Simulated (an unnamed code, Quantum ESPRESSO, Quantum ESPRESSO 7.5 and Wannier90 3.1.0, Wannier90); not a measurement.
## Ballistic channels from Wannier functions: straight chain of alternating B and N, spacing 1.34 Å

How many channels does the wire offer, and does a small Wannier basis get them right? The wire: straight chain of alternating B and N, spacing 1.34 Å.

Method: plane-wave DFT, PBE, PseudoDojo norm-conserving pseudopotentials (cross-check by the unnamed code with PAW datasets), in Quantum ESPRESSO 7.5 and Wannier90 3.1.0.

## 1. Set-up

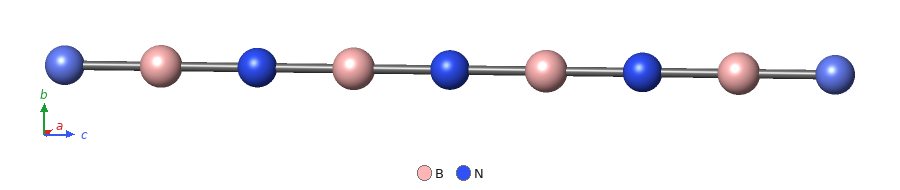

The cell as given, from the side, with the c axis across the page (boron pink, nitrogen blue). 1×1×3 cells are drawn. Some periodic images of atoms are drawn too.

The cell holds 2 atoms: 1 B and 1 N. Cell: a = 8.000 Å, b = 8.000 Å, c = 2.690 Å, α = 90.0°, β = 90.0°, γ = 90.0°. Vacuum lies along a and b. The structure's axis is c.

As a file:

```cif
data_structure
_symmetry_space_group_name_H-M 'P 1'
_symmetry_Int_Tables_number 1
_cell_length_a 8.0000
_cell_length_b 8.0000
_cell_length_c 2.6900
_cell_angle_alpha 90.000
_cell_angle_beta 90.000
_cell_angle_gamma 90.000
_cell_volume 172.16
loop_
_atom_site_label
_atom_site_type_symbol
_atom_site_fract_x
_atom_site_fract_y
_atom_site_fract_z
_atom_site_occupancy
B1 B 0.00000 0.00000 0.00000 1
N2 N 0.00000 0.00000 0.50000 1
```

## 2. Ground state

Input file scf.in:

```
&control
  prefix = 'scf'
  outdir = './out'
  pseudo_dir = './pseudo'
  calculation = 'scf'
  tprnfor = .true.
/
&system
  ibrav = 0
  nat = 2
  ntyp = 2
  ecutwfc = 72
  ecutrho = 288
  occupations = 'smearing'
  smearing = 'mv'
  degauss = 0.005
/
&electrons
  conv_thr = 1e-07
  mixing_beta = 0.4
  electron_maxstep = 120
  mixing_mode = 'local-TF'
/
ATOMIC_SPECIES
  B   10.8100  B.dojo-sr-pbe-0.4.1-standard.upf
  N   14.0070  N.dojo-sr-pbe-0.4.1-standard.upf
CELL_PARAMETERS angstrom
  8.00000000000000 0.00000000000000 0.00000000000000
  0.00000000000000 8.00000000000000 0.00000000000000
  0.00000000000000 0.00000000000000 2.69000000000000
ATOMIC_POSITIONS crystal
  B   0.000000000000 0.000000000000 0.000000000000
  N   0.000000000000 0.000000000000 0.500000000000
K_POINTS automatic
  1 1 28 0 0 0
```

Command:

```sh
> OMP_NUM_THREADS=1 mpirun -n 4 pw.x -nk 2 -in scf.in > scf.out
```

The log of the run:

```text
Program PWSCF v.7.5 starts
[citation notice left out]

     Parallel version (MPI & OpenMP), running on       4 processor cores
     Number of MPI processes:                 4
     Threads/MPI process:                     1

     MPI processes distributed on     1 nodes
[...]
Current dimensions of program PWSCF are:
     Max number of different atomic species (ntypx) = 10
     Max number of k-points (npk) =  40000
     Max angular momentum in pseudopotentials (lmaxx) =  4
     Message from routine setup:
     using ibrav=0 with symmetry is DISCOURAGED, use correct ibrav instead

     K-points division:     npool     =       2
     R & G space division:  proc/nbgrp/npool/nimage =       2
     Subspace diagonalization in iterative solution of the eigenvalue problem:
     a serial algorithm will be used

     Parallelization info
     --------------------
     sticks:   dense  smooth     PW     G-vecs:    dense   smooth      PW
     Min        2620    2620    744                47961    47961    7395
     Max        2621    2621    745                47962    47962    7396
     Sum        5241    5241   1489                95923    95923   14791

     Using Slab Decomposition

     bravais-lattice index     =            0
     lattice parameter (alat)  =      15.1178  a.u.
     unit-cell volume          =    1161.7933 (a.u.)^3
     number of atoms/cell      =            2
     number of atomic types    =            2
     number of electrons       =         8.00
     number of Kohn-Sham states=            8
     kinetic-energy cutoff     =      72.0000  Ry
     charge density cutoff     =     288.0000  Ry
     scf convergence threshold =      1.0E-07
     mixing beta               =       0.4000
     number of iterations used =            8  local-TF  mixing
     Exchange-correlation= PBE
                           (   1   4   3   4   0   0   0)

     celldm(1)=  15.117809  celldm(2)=   0.000000  celldm(3)=   0.000000
     celldm(4)=   0.000000  celldm(5)=   0.000000  celldm(6)=   0.000000

     crystal axes: (cart. coord. in units of alat)
               a(1) = (   1.000000   0.000000   0.000000 )
               a(2) = (   0.000000   1.000000   0.000000 )
               a(3) = (   0.000000   0.000000   0.336250 )

     reciprocal axes: (cart. coord. in units 2 pi/alat)
               b(1) = (  1.000000  0.000000  0.000000 )
               b(2) = (  0.000000  1.000000  0.000000 )
               b(3) = (  0.000000  0.000000  2.973978 )

     PseudoPot. # 1 for B  read from file:
     ./pseudo/B.dojo-sr-pbe-0.4.1-standard.upf
     Pseudo is Norm-conserving + core correction, Zval =  3.0
     Generated using ONCVPSP code by D. R. Hamann
     Using radial grid of 1534 points,  4 beta functions with:
                l(1) =   0
                l(2) =   0
                l(3) =   1
                l(4) =   1

     PseudoPot. # 2 for N  read from file:
     ./pseudo/N.dojo-sr-pbe-0.4.1-standard.upf
     Pseudo is Norm-conserving + core correction, Zval =  5.0
     Generated using ONCVPSP code by D. R. Hamann
     Using radial grid of 1058 points,  4 beta functions with:
                l(1) =   0
                l(2) =   0
                l(3) =   1
                l(4) =   1

     atomic species   valence    mass     pseudopotential
     B                 3.00    10.81000     B ( 1.00)
     N                 5.00    14.00700     N ( 1.00)

     16 Sym. Ops., with inversion, found

   Cartesian axes

     site n.     atom                  positions (alat units)
         1        B      tau(   1) = (   0.0000000   0.0000000   0.0000000  )
         2        N      tau(   2) = (   0.0000000   0.0000000   0.1681250  )

     number of k points=    15  Marzari-Vanderbilt smearing, width (Ry)=  0.0050
                       cart. coord. in units 2pi/alat
        k(    1) = (   0.0000000   0.0000000   0.0000000), wk =   0.0714286
        k(    2) = (   0.0000000   0.0000000   0.1062135), wk =   0.1428571
        k(    3) = (   0.0000000   0.0000000   0.2124270), wk =   0.1428571
        k(    4) = (   0.0000000   0.0000000   0.3186405), wk =   0.1428571
        k(    5) = (   0.0000000   0.0000000   0.4248540), wk =   0.1428571
        k(    6) = (   0.0000000   0.0000000   0.5310674), wk =   0.1428571
        k(    7) = (   0.0000000   0.0000000   0.6372809), wk =   0.1428571
        k(    8) = (   0.0000000   0.0000000   0.7434944), wk =   0.1428571
        k(    9) = (   0.0000000   0.0000000   0.8497079), wk =   0.1428571
        k(   10) = (   0.0000000   0.0000000   0.9559214), wk =   0.1428571
[...]
k(   15) = (   0.0000000   0.0000000  -1.4869888), wk =   0.0714286

     Dense  grid:    95923 G-vectors     FFT dimensions: (  81,  81,  27)

     Estimated max dynamical RAM per process >      57.00 MB

     Estimated total dynamical RAM >     204.58 MB

     Initial potential from superposition of free atoms

     starting charge       7.9997, renormalised to       8.0000

     negative rho (up, down):  3.260E-06 0.000E+00
     Starting wfcs are    8 randomized atomic wfcs

     total cpu time spent up to now is        0.5 secs

     per-process dynamical memory:    31.3 Mb

     Self-consistent Calculation

     iteration #  1     ecut=    72.00 Ry     beta= 0.40
     Davidson diagonalization with overlap
     ethr =  1.00E-02,  avg # of iterations =  5.9

     total cpu time spent up to now is        1.7 secs

     total energy              =     -26.72649502 Ry
     estimated scf accuracy    <       0.56609897 Ry

     iteration #  2     ecut=    72.00 Ry     beta= 0.40
[...]
total energy              =     -26.68364997 Ry
     estimated scf accuracy    <       0.17714142 Ry

     iteration #  3     ecut=    72.00 Ry     beta= 0.40
[...]
total energy              =     -26.69071010 Ry
     estimated scf accuracy    <       0.02910388 Ry

     iteration #  4     ecut=    72.00 Ry     beta= 0.40
[...]
total energy              =     -26.68803975 Ry
     estimated scf accuracy    <       0.00751283 Ry

     iteration #  5     ecut=    72.00 Ry     beta= 0.40
[...]
total energy              =     -26.68947281 Ry
     estimated scf accuracy    <       0.01625412 Ry

     iteration #  6     ecut=    72.00 Ry     beta= 0.40
[...]
total energy              =     -26.69030968 Ry
     estimated scf accuracy    <       0.00140875 Ry

     iteration #  7     ecut=    72.00 Ry     beta= 0.40
[...]
negative rho (up, down):  1.067E-03 0.000E+00

[...]
total energy              =     -26.69089082 Ry
     estimated scf accuracy    <       0.00110975 Ry

     iteration #  8     ecut=    72.00 Ry     beta= 0.40
[...]
negative rho (up, down):  6.055E-04 0.000E+00

[...]
total energy              =     -26.69105208 Ry
     estimated scf accuracy    <       0.00000926 Ry

     iteration #  9     ecut=    72.00 Ry     beta= 0.40
[...]
negative rho (up, down):  9.989E-06 0.000E+00

[...]
total energy              =     -26.69107173 Ry
     estimated scf accuracy    <       0.00000342 Ry

     iteration # 10     ecut=    72.00 Ry     beta= 0.40
[...]
total energy              =     -26.69107113 Ry
     estimated scf accuracy    <       0.00000643 Ry

     iteration # 11     ecut=    72.00 Ry     beta= 0.40
[...]
c_bands:  2 eigenvalues not converged
     c_bands:  1 eigenvalues not converged
[...]
total energy              =     -26.69107196 Ry
     estimated scf accuracy    <       0.00000016 Ry

     iteration # 12     ecut=    72.00 Ry     beta= 0.40
[...]
c_bands:  1 eigenvalues not converged
[...]
negative rho (up, down):  6.137E-07 0.000E+00

[...]
total energy              =     -26.69107201 Ry
     estimated scf accuracy    <       0.00000014 Ry

     iteration # 13     ecut=    72.00 Ry     beta= 0.40
[...]
End of self-consistent calculation

          k = 0.0000 0.0000 0.0000 ( 11957 PWs)   bands (ev):

   -20.1859 -11.8490  -8.3946  -8.3946  -0.3299   2.1848   2.3243   2.3438

          k = 0.0000 0.0000 0.1062 ( 11965 PWs)   bands (ev):

   -20.1798 -11.8691  -8.3718  -8.3718  -0.2994   2.3481   2.3639   2.3641

          k = 0.0000 0.0000 0.2124 ( 12001 PWs)   bands (ev):

   -20.1616 -11.9281  -8.3037  -8.3037  -0.2084   2.4231   2.4231   2.4495

          k = 0.0000 0.0000 0.3186 ( 12017 PWs)   bands (ev):

   -20.1320 -12.0225  -8.1907  -8.1907  -0.0589   2.5128   2.5129   2.6149

          k = 0.0000 0.0000 0.4249 ( 12010 PWs)   bands (ev):

   -20.0919 -12.1464  -8.0334  -8.0334   0.1467   2.6117   2.6117   2.8412

          k = 0.0000 0.0000 0.5311 ( 11986 PWs)   bands (ev):

   -20.0430 -12.2931  -7.8332  -7.8332   0.4054   2.6564   2.6565   3.1248

[...]
the Fermi energy is    -3.8345 ev

!    total energy              =     -26.69107202 Ry
     estimated scf accuracy    <          3.6E-09 Ry
     smearing contrib. (-TS)   =       0.00000000 Ry
     internal energy E=F+TS    =     -26.69107202 Ry

     The total energy is F=E-TS. E is the sum of the following terms:
     one-electron contribution =     -54.92421644 Ry
     hartree contribution      =      28.76164405 Ry
     xc contribution           =      -8.41647762 Ry
     ewald contribution        =       7.88797799 Ry

     convergence has been achieved in  13 iterations

     Forces acting on atoms (cartesian axes, Ry/au):

     atom    1 type  1   force =     0.00000000    0.00000000    0.00000000
     atom    2 type  2   force =     0.00000000    0.00000000    0.00000000

     Total force =     0.000000     Total SCF correction =     0.000000

[...]
=------------------------------------------------------------------------------=
   JOB DONE.
=------------------------------------------------------------------------------=
```

Elapsed: 14 s, on 4 MPI ranks of Intel Xeon Platinum 8488C (Sapphire Rapids), shared host; peak memory 0.37 GiB.

Read from the output:

- free energy: -363.1505 eV
- Fermi energy: -3.834 eV

The program's own clock; routines nest. Time by routine:

```
  routine  wall time (s)  calls
    PWSCF           12.8      1
electrons          12.17      1
  c_bands           6.36     13
  cegterg           6.01    104
    h_psi           5.35    576
 vloc_psi           4.96    576
     fftw           4.82   6306
  mix_rho           4.25     13
     ffts           1.53   1195
 sum_band           0.97     13
 init_run           0.46      1
 v_of_rho           0.46     14
      fft           0.31    150
init_us_2           0.24    224
```

The run needed 13 iterations to bring the estimated error under 1e-07 Ry.

## 3. Full uniform mesh without symmetry

Wannier90 needs the states on a whole uniform mesh, listed point by point, without symmetry.

Input file nscf.in:

```
&control
  prefix = 'nscf'
  outdir = './out'
  pseudo_dir = './pseudo'
  calculation = 'nscf'
/
&system
  ibrav = 0
  nat = 2
  ntyp = 2
  ecutwfc = 72
  ecutrho = 288
  occupations = 'smearing'
  smearing = 'mv'
  degauss = 0.005
  nosym = .true.
  noinv = .true.
  nbnd = 32
/
&electrons
  conv_thr = 1e-08
  mixing_beta = 0.4
  electron_maxstep = 120
  mixing_mode = 'local-TF'
  diago_full_acc = .true.
/
ATOMIC_SPECIES
  B   10.8100  B.dojo-sr-pbe-0.4.1-standard.upf
  N   14.0070  N.dojo-sr-pbe-0.4.1-standard.upf
CELL_PARAMETERS angstrom
  8.00000000000000 0.00000000000000 0.00000000000000
  0.00000000000000 8.00000000000000 0.00000000000000
  0.00000000000000 0.00000000000000 2.69000000000000
ATOMIC_POSITIONS crystal
  B   0.000000000000 0.000000000000 0.000000000000
  N   0.000000000000 0.000000000000 0.500000000000
K_POINTS crystal
14
  0.0000000000 0.0000000000 0.0000000000 0.0714285714
  0.0000000000 0.0000000000 0.0714285714 0.0714285714
  0.0000000000 0.0000000000 0.1428571429 0.0714285714
  0.0000000000 0.0000000000 0.2142857143 0.0714285714
  0.0000000000 0.0000000000 0.2857142857 0.0714285714
  0.0000000000 0.0000000000 0.3571428571 0.0714285714
  0.0000000000 0.0000000000 0.4285714286 0.0714285714
  0.0000000000 0.0000000000 0.5000000000 0.0714285714
  0.0000000000 0.0000000000 0.5714285714 0.0714285714
  0.0000000000 0.0000000000 0.6428571429 0.0714285714
  0.0000000000 0.0000000000 0.7142857143 0.0714285714
  0.0000000000 0.0000000000 0.7857142857 0.0714285714
  0.0000000000 0.0000000000 0.8571428571 0.0714285714
  0.0000000000 0.0000000000 0.9285714286 0.0714285714
```

Command:

```sh
> cp -r out/scf.save out/nscf.save
> cp out/scf.xml out/nscf.xml
> OMP_NUM_THREADS=1 mpirun -n 4 pw.x -nk 1 -in nscf.in > nscf.out
```

The log of the run:

```text
[banner, memory and clock lines left out]
Program PWSCF v.7.5 starts
[citation notice left out]

[...]
bravais-lattice index     =            0
     lattice parameter (alat)  =      15.1178  a.u.
     unit-cell volume          =    1161.7933 (a.u.)^3
     number of atoms/cell      =            2
     number of atomic types    =            2
     number of electrons       =         8.00
     number of Kohn-Sham states=           32
     kinetic-energy cutoff     =      72.0000  Ry
     charge density cutoff     =     288.0000  Ry
     Exchange-correlation= PBE
                           (   1   4   3   4   0   0   0)

[...]
PseudoPot. # 1 for B  read from file:
     ./pseudo/B.dojo-sr-pbe-0.4.1-standard.upf
     Pseudo is Norm-conserving + core correction, Zval =  3.0
     Generated using ONCVPSP code by D. R. Hamann
     Using radial grid of 1534 points,  4 beta functions with:
                l(1) =   0
                l(2) =   0
                l(3) =   1
                l(4) =   1

     PseudoPot. # 2 for N  read from file:
     ./pseudo/N.dojo-sr-pbe-0.4.1-standard.upf
     Pseudo is Norm-conserving + core correction, Zval =  5.0
     Generated using ONCVPSP code by D. R. Hamann
     Using radial grid of 1058 points,  4 beta functions with:
                l(1) =   0
                l(2) =   0
                l(3) =   1
                l(4) =   1

     atomic species   valence    mass     pseudopotential
     B                 3.00    10.81000     B ( 1.00)
     N                 5.00    14.00700     N ( 1.00)

     No symmetry found

[...]
number of k points=    14  Marzari-Vanderbilt smearing, width (Ry)=  0.0050
[...]
Dense  grid:    95923 G-vectors     FFT dimensions: (  81,  81,  27)

     The potential is recalculated from file :
     ./out/nscf.save/charge-density

     Starting wfcs are    8 randomized atomic wfcs +   24 random wfcs

     Band Structure Calculation
     Davidson diagonalization with overlap
     c_bands:  1 eigenvalues not converged

     ethr =  1.25E-10,  avg # of iterations = 57.6

     End of band structure calculation

          k = 0.0000 0.0000 0.0000 ( 11957 PWs)   bands (ev):

   -20.1864 -11.8495  -8.3950  -8.3950  -0.3299   2.1827   2.3147   2.3436
     2.3436   3.6188   4.5562   4.7786   4.7786   6.8176   6.8176   7.2464
     7.3611   9.5403   9.8001   9.8001  10.5390  11.4784  11.5319  11.5319
    11.5959  13.7810  13.7810  16.0980  16.8364  17.7456  17.9054  17.9054

          k = 0.0000 0.0000 0.2124 ( 12001 PWs)   bands (ev):

   -20.1621 -11.9286  -8.3041  -8.3041  -0.2085   2.2887   2.4229   2.4229
     2.4491   3.7249   4.6758   4.7966   4.7966   6.5027   6.5027   7.3388
     7.4671   9.6463   9.8764   9.8764  10.6366  11.5845  11.6349  11.6349
    11.7019  13.8041  13.8041  16.0964  16.9421  17.8509  17.9459  17.9704

[...]
the Fermi energy is    -3.5778 ev
     (compare with:    -3.8345 eV, computed in scf)

[...]
```

Elapsed: 17 s, on 4 MPI ranks; peak memory 0.24 GiB; 68 s of CPU time.

This step gave:

```
Fermi energy : -3.578 eV
```

The program's own clock; routines nest. Time by routine:

```csv
routine,wall time (s),calls
PWSCF,16.5,1
electrons,16.2,1
c_bands,16.2,1
cegterg,15.67,44
h_psi,11.02,864
vloc_psi,10.31,864
fftw,9.25,25482
cdiaghg,0.83,820
h_psi:calbec,0.35,864
calbec,0.34,864
add_vuspsi,0.18,864
init_run,0.17,1
g_psi,0.17,806
hinit0,0.11,1
```

## 4. Neighbour list from wannier90 -pp, with dis_win_max − E_F = 9.0

A first try, with customary settings: the .win file sets projections and windows, and states in the frozen window are kept exactly.

Input file wan_try.win:

```
num_wann = 8
num_bands = 32
num_iter = 200
num_print_cycles = 20
conv_tol = 1e-8
conv_window = 5
guiding_centres = true
dis_num_iter = 1500
dis_conv_tol = 1e-8
dis_win_min = -14.8345
dis_win_max = 5.1655
dis_froz_max = -2.3345
search_shells = 120
fermi_energy = -3.8345

transport = true
transport_mode = bulk
one_dim_axis = z
dist_cutoff = 18.73
dist_cutoff_mode = one_dim
tran_win_min = -4.0
tran_win_max = 2.0
tran_energy_step = 0.02

bands_plot = true
bands_num_points = 96
begin kpoint_path
G 0.0 0.0 0.0 Z 0.0 0.0 0.5
end kpoint_path

begin projections
B:s;p
N:s;p
end projections

begin unit_cell_cart
ang
  8.0000000000 0.0000000000 0.0000000000
  0.0000000000 8.0000000000 0.0000000000
  0.0000000000 0.0000000000 2.6900000000
end unit_cell_cart

begin atoms_frac
  B  0.0000000000 0.0000000000 0.0000000000
  N  0.0000000000 0.0000000000 0.5000000000
end atoms_frac

mp_grid = 1 1 14
begin kpoints
  0.0 0.0 0.0000000000
  0.0 0.0 0.0714285714
  0.0 0.0 0.1428571429
  0.0 0.0 0.2142857143
  0.0 0.0 0.2857142857
  0.0 0.0 0.3571428571
  0.0 0.0 0.4285714286
  0.0 0.0 0.5000000000
  0.0 0.0 0.5714285714
  0.0 0.0 0.6428571429
  0.0 0.0 0.7142857143
  0.0 0.0 0.7857142857
  0.0 0.0 0.8571428571
  0.0 0.0 0.9285714286
end kpoints
```

Command:

```sh
> OMP_NUM_THREADS=1 wannier90.x -pp wan_try > wan_try.pp.log
```

## 5. Overlaps and projections

The follow-up step for that run.

Input file wan_try.p2w.in:

```
&inputpp
  prefix = 'nscf'
  outdir = './out'
  seedname = 'wan_try'
  write_mmn = .true.
  write_amn = .true.
  write_unk = .false.
/
```

Command:

```sh
> OMP_NUM_THREADS=1 mpirun -n 4 pw2wannier90.x -in wan_try.p2w.in > wan_try.p2w.out
```

Run time: 5.9 s. Hardware: 4 MPI ranks; peak memory 0.23 GiB; 23 s of CPU time.

[end of part 1 of 6]

[Logs are printed without paths, hosts, clocks, repeated set-up lines and the standing remarks that a program may print on its own settings, such as how far it seeks lower states.]

[Hosts, paths, dates, database ids (printed as entryN), source tags and the programs' standing remarks are cut or masked in the printed files.]

[Maps of the electrostatic potential energy from the unnamed code leave out the sawtooth potential of an applied field or a dipole correction, so their vacuum need not be flat; planar profiles and work functions include it.]
